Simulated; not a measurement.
# Geometry relaxation of Al

Al (Im-3m, 1 atom in the cell), computed with DFT, PBEsol, PAW with the program's default frozen-core files, scalar-relativistic, no spin polarisation.

The structure was built on a prototype by a generator; it need not be a known phase. It belongs to a series of runs on one base structure; here: cell relaxed at zero pressure.

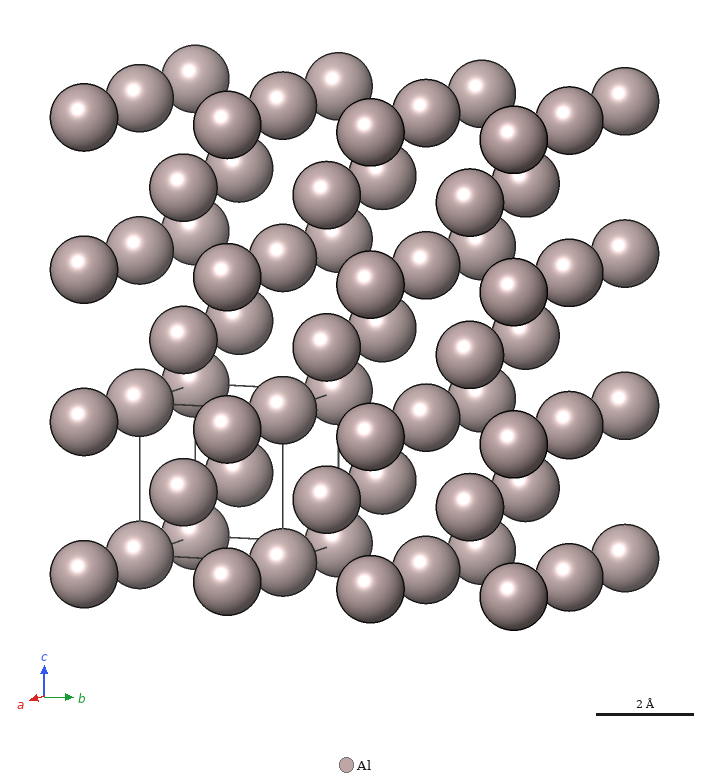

Figure 1. The input geometry (spheres-only view of the cell 2 times as large as that of the calculation, set on its symmetry axes, repeated 2 × 3 × 3, seen slightly off an axis). An atom can appear more than once, as a periodic image.

Key numbers

| quantity | value |
| --- | --- |
| outcome | converged |
| space group (tolerance 0.01 Å) | Im-3m (229) |
| electrons treated | 3 |
| free energy | −524.4500 eV |
| Fermi energy | 7.874 eV |
| pressure | 0.01 GPa |
| final volume | 16.54 Å³ |
| largest force (length of the vector) at the end | under 0.001 eV/Å |
| final cell | a = 2.780 Å, b = 2.780 Å, c = 2.780 Å, α = 109.47°, β = 109.47°, γ = 109.47° |
| hardware | 1 thread of AMD EPYC (Zen 3), 32 GiB of memory available, shared host |
| wall time | 3.1 s |
| peak memory | 0.34 GiB |

Input
```yaml
crystal:
  lattice:
    - [-1.5932331401, 1.5932331401, 1.5932331401]
    - [1.5932331401, -1.5932331401, 1.5932331401]
    - [1.5932331401, 1.5932331401, -1.5932331401]
  atoms:
    - { symbol: Al, position: [0.0, 0.0, 0.0] }
kpoints:
  mp_grid: { grid: [17, 17, 17] }
scf:
  occupations: { method: fermi_dirac, width: 0.05 }
hamiltonian:
  xc: pbesol
  pseudopotentials: { kind: paw }
output:
  forces: true
  stress: true
relax:
  f_tol: 0.005
  max_steps: 40
  cell: {}
```

Launched with:
```bash
dft run input.yaml --threads 1 --pin off --max-ram 2048MiB --backend cpu --events-out ev --progress --plain --runs-dir out
```

Output
```
Engine: dft, x86_64-unknown-linux-gnu
Pseudopotentials: kind: paw
Pseudopotential: Al, paw, valence charge 3, recommended cutoff 420 eV (normal), Al.paw
Functional definition: PBEsol
  exchange = pbesol_x
  correlation = pbesol_c
Crystal: 1 atoms, lattice volume = 16.177 Å³
Basis set: ecut = 420 eV, 321 PW (Γ), exchange–correlation on 40×40×40 points (8 copies of the dense FFT grid, shifted against one another)
Bands: 6, of which v1, the nominal top of the filled ones, is band 2 counted from 1 (1 counted from 0)
Symmetry: 48 space group operations
Space group: Im-3m (ITA 229), of the structure as read, at distance tolerance 2.5e-5 Å
k-points: 165 of 4913
Non-local potential: Al, projectors of the file, l = 0: 2, l = 1: 2, l = 2: 1
PAW form: soft (Blöchl's): semilocal exchange-correlation on the pseudo side does not see the compensation charge
PAW frozen core: Al, regenerated for the run's functional, and the local potential with it (the file was generated under x = pbe(κ = 0.804, μ = 0.2195149727645171), c = pbe(β = 0.06672455060314922))
PAW one-centre angular grid: Al, 110 points (default); XC on 64 Gauss nodes
Initial density: superposition of atomic densities (neutral atoms: chi_scale 0, normalization atom), corrected by the library's trained network
Initial wavefunctions: pseudopotential atomic-orbital guess
Functional: x = pbesol(κ = 0.804, μ = 0.12345679012345678), c = pbesol(β = 0.046)
SCF iter   1: F=—  HF=-524.448052 eV  |F-HF|=—  |Δ(HF+E_count)|=         —  Δρ=4.90e-4  dr2=1.87e-5  ethr=1.77e-3  ⟨swp⟩=4.7  Hψ=8884  notcnv=0
preconditioner: auto → none  [metal: Δε(μ)=0.048 eV  Ē_g=13.383 eV  σ=0.050 eV  W_gap=0.23  n_scr=0 (ndim 8)  ℏωp=16.0 eV  f_vac=0.000  D(μ)=0.55/eV (n_scr^D=0)]
SCF iter   2: F=—  HF=-524.448054 eV  |F-HF|=—  |Δ(HF+E_count)|=   2.63e-6  Δρ=2.40e-4  dr2=4.00e-6  ethr=6.23e-7  ⟨swp⟩=1.9  Hψ=2506  notcnv=0  defer=1
iter 3 did not close the SCF: its close was put off for the readings that it lacked (scf_convergence_deferred on its scf_iter line)
SCF iter   3: F=-524.448054 eV  HF=-524.448054 eV  |F-HF|=2.95e-9  |Δ(HF+E_count)|=   3.97e-7  Δρ=1.46e-5  dr2=2.45e-8  ethr=1.33e-7  ⟨swp⟩=2.2  Hψ=1184  notcnv=0  defer=1
iter 4 did not close the SCF: its close was put off for the readings that it lacked (scf_convergence_deferred on its scf_iter line)
SCF iter   4: F=-524.448054 eV  HF=-524.448054 eV  |F-HF|=4.92e-11  |Δ(HF+E_count)|=   1.96e-9  Δρ=1.61e-6  dr2=2.00e-10  ethr=8.18e-10  ⟨swp⟩=1.4  Hψ=1014  notcnv=0  defer=1
iter 5 did not close the SCF: its close was put off for the readings that it lacked (scf_convergence_deferred on its scf_iter line)
SCF iter   5: F=-524.448054 eV  HF=-524.448054 eV  |F-HF|=9.09e-12  |Δ(HF+E_count)|=  4.62e-11  Δρ=2.36e-7  dr2=8.01e-12  ethr=6.65e-12  ⟨swp⟩=2.0  Hψ=1190  notcnv=0  defer=1
SCF iter   6: F=-524.448054 eV  HF=-524.448054 eV  |F-HF|=1.14e-13  |Δ(HF+E_count)|=  8.41e-12  Δρ=1.37e-8  dr2=2.82e-14  ethr=1.00e-12  ⟨swp⟩=1.0  Hψ=2360  notcnv=0
SCF 1 converged in 6 iterations: F = -524.448054 eV  dr2 = 2.82e-14
  greatest PAW one-centre occupation: 0.464 electrons in one spin orbital (limit 2), on the Al atom at site 0 (counted from 0), in its partial waves of l = 0
relax step   1: F+E_penalty+E_count = -524.44805410 eV  Δ(F+E_penalty+E_count) = +0.000e0 eV  max|allowed force component| = 0.000e0 eV/Å  Δτ_max = 0.0000 Å  P = +1.747 GPa  Ω = 16.177 Å³  (6 SCF iters, dr2 threshold 1.00e-7 eV, accepted)
Crystal: 1 atoms, lattice volume = 16.543 Å³
Initial density: handed on by an earlier stage of this run
Initial wavefunctions: those handed on with the density
iter 1 solved again at ethr=1.98e-6 eV; its pass at ethr=3.10e-3 eV (dr2=5.94e-5 eV) is discarded
SCF iter   1: F=—  HF=-524.449951 eV  |F-HF|=—  |Δ(HF+E_count)|=         —  Δρ=5.90e-4  dr2=6.58e-5  ethr=1.98e-6  ⟨swp⟩=2.2  Hψ=10268  notcnv=0
preconditioner: auto → none  [metal: Δε(μ)=0.029 eV  Ē_g=13.188 eV  σ=0.050 eV  W_gap=0.14  n_scr=0 (ndim 8)  ℏωp=15.8 eV  f_vac=0.000  D(μ)=0.56/eV (n_scr^D=0)]
SCF iter   2: F=—  HF=-524.449903 eV  |F-HF|=—  |Δ(HF+E_count)|=   4.78e-5  Δρ=2.76e-4  dr2=1.43e-5  ethr=1.98e-6  ⟨swp⟩=1.0  Hψ=990  notcnv=0
SCF iter   3: F=-524.449886 eV  HF=-524.449886 eV  |F-HF|=3.34e-10  |Δ(HF+E_count)|=   1.73e-5  Δρ=5.50e-6  dr2=3.37e-9  ethr=3.33e-9  ⟨swp⟩=3.0  Hψ=2975  notcnv=0
SCF 2 converged in 3 iterations: F = -524.449886 eV  dr2 = 3.37e-9
relax step   2: F+E_penalty+E_count = -524.44988603 eV  Δ(F+E_penalty+E_count) = -1.832e-3 eV  max|allowed force component| = 0.000e0 eV/Å  Δτ_max = 0.0000 Å  P = -0.002 GPa  Ω = 16.543 Å³  energy of the carried Pulay correction = -1.214e-4 eV  (3 SCF iters, dr2 threshold 1.00e-7 eV, accepted)
Initial wavefunctions: pseudopotential atomic-orbital guess (no wavefunctions were taken with the density)
iter 1 solved again at ethr=3.87e-10 eV; its pass at ethr=3.10e-3 eV (dr2=1.16e-8 eV) is discarded
SCF iter   1: F=—  HF=-524.450014 eV  |F-HF|=—  |Δ(HF+E_count)|=         —  Δρ=1.94e-5  dr2=7.75e-9  ethr=3.87e-10  ⟨swp⟩=3.2  Hψ=12106  notcnv=0
preconditioner: auto → none  [metal: Δε(μ)=0.030 eV  Ē_g=13.188 eV  σ=0.050 eV  W_gap=0.15  n_scr=0 (ndim 8)  ℏωp=15.8 eV  f_vac=0.000  D(μ)=0.56/eV (n_scr^D=0)]
SCF iter   2: F=—  HF=-524.450023 eV  |F-HF|=—  |Δ(HF+E_count)|=   8.98e-6  Δρ=9.59e-6  dr2=1.81e-9  ethr=2.58e-10  ⟨swp⟩=2.0  Hψ=1236  notcnv=0
SCF iter   3: F=-524.450023 eV  HF=-524.450023 eV  |F-HF|=4.21e-12  |Δ(HF+E_count)|=  3.21e-10  Δρ=3.16e-7  dr2=6.22e-12  ethr=1.00e-12  ⟨swp⟩=3.9  Hψ=3213  notcnv=0
SCF 3 converged in 3 iterations: F = -524.450023 eV  dr2 = 6.22e-12
relax step   3: F+E_penalty+E_count = -524.45002257 eV  Δ(F+E_penalty+E_count) = -1.365e-4 eV  max|allowed force component| = 0.000e0 eV/Å  Δτ_max = 0.0000 Å  P = +0.014 GPa  Ω = 16.543 Å³  stress off target by 1.43e-2 GPa  SCF on the basis re-selected at this cell (its energy is not comparable with the rows above)  (3 SCF iters)
```

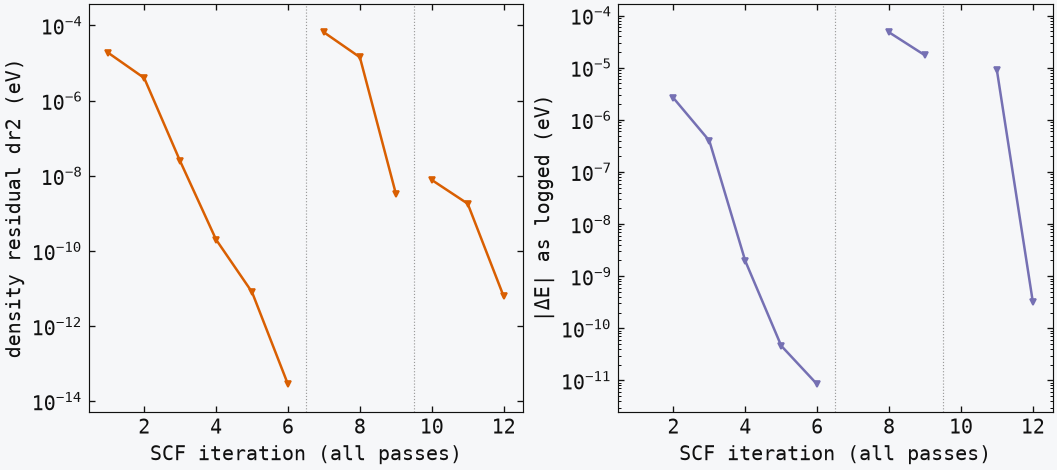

Figure 2. Convergence of the self-consistent field: density residual dr2 and size of the energy change against the SCF iteration. The dotted lines part the SCF passes of the relaxation: geometry steps, rejected trials and re-solves on a re-selected basis. The passes take 6, 3 and 3 iterations.

```
basis re-selected at this cell: Δ(F+E_penalty+E_count) = -1.365e-4 eV, ΔP = +0.016 GPa vs the last step (what re-selecting the basis moved, of the pressure what is left beyond the Pulay correction that the steps carried, after the strain that the cell walked since its last selection, with what the two solves' SCF thresholds leave and, on support functions, any second-order correction that the steps lacked; it is no measure of the basis error at this ecutwfc). This SCF's stress stands 1.43e-2 GPa from its target on what of the cell is left free (relax.cell.stress_tol is 5.00e-2 GPa) and its largest allowed force component is 0.00e0 eV/Å (relax.f_tol is 5.00e-3 eV/Å): within both
SCF converged after 3 iterations
Free energy (F): -524.450023 eV
Harris-Foulkes:  -524.450023 eV  (|F-HF|=4.21e-12)
Internal energy: -524.445542 eV  (E = F + TS)
E sigma→0 (E₀):  -524.447783 eV
Entropy (-TS):   -0.004480 eV (-4.480 meV/atom)
Fermi energy:    7.874219 eV
--- Per-component energies (eV) ---
  E_band       = 10.410689
  E_kinetic    = 22.722207
  E_local      = 9.753722  (includes V_loc(G=0)·N_el)
  E_nonlocal   = 10.530745
  E_hartree    = 0.064854
  E_xc         = -39.375429
  E_vxc        = -29.108973  (∫ρ·V_xc dr)
  E_paw        = -454.704798  (= ΣΔE_a)
  E_vpaw       = -3.616718  (= ΣTr[D̂ρ^β])
  E_aug_tail   = -0.000002  (compensation charges beyond the density's cutoff)
  E_ewald      = -73.455980
  E_core_change = 0.019139  (= ΣΔE_core)
  E_smearing   = -0.004480  (= −TS)
  E_closure    = 0.000000  (closes the sum)
  Σ components = -524.450023   (vs F -524.450023, Δ=0.00e0)
--- Forces (eV/Å), atoms counted from 1 ---
  atom   1  Al    -0.00000000     0.00000000    -0.00000000
  max |Σ_I F_I| component: 8.35e-33 eV/Å
--- Stress (GPa, compression-positive) ---
        0.014306       0.000000       0.000000
        0.000000       0.014306       0.000000
        0.000000      -0.000000       0.014306
  P = ⅓ Tr σ = 0.0143 GPa (0.143 kbar)
--- Relaxed structure (2 steps of the walk, 2 accepted, 1 SCFs on fresh bases) ---
  F+E_penalty+E_count = -524.45002257 eV   max|allowed force component| = 0.000e0 eV/Å   (the final SCF, on the basis selected at the relaxed cell)
  cell:  # Å, volume = 16.5429 Å³
    - [-1.6051553710196407, 1.6051553710196407, 1.6051553710196407]
    - [1.6051553710196407, -1.6051553710196407, 1.6051553710196407]
    - [1.6051553710196407, 1.6051553710196407, -1.6051553710196407]
  atoms:
    - { symbol: Al, position: [0.0, 0.0, 0.0] }
```

Trajectory as extended XYZ (Å, eV, eV/Å), 3 frames, from step=1 to step=3
```
1
Lattice="-1.5932 1.5932 1.5932 1.5932 -1.5932 1.5932 1.5932 1.5932 -1.5932" Properties=species:S:1:pos:R:3:forces:R:3 step=1 energy=-524.44805 pressure_GPa=1.75
Al    0.0000    0.0000    0.0000    0.0000   0.0000   0.0000
1
Lattice="-1.6052 1.6052 1.6052 1.6052 -1.6052 1.6052 1.6052 1.6052 -1.6052" Properties=species:S:1:pos:R:3:forces:R:3 step=2 energy=-524.44989 pressure_GPa=-0.00
Al    0.0000    0.0000    0.0000    0.0000   0.0000   0.0000
1
Lattice="-1.6052 1.6052 1.6052 1.6052 -1.6052 1.6052 1.6052 1.6052 -1.6052" Properties=species:S:1:pos:R:3:forces:R:3 step=3 energy=-524.45002 pressure_GPa=0.01
Al    0.0000    0.0000    0.0000    0.0000   0.0000   0.0000
```
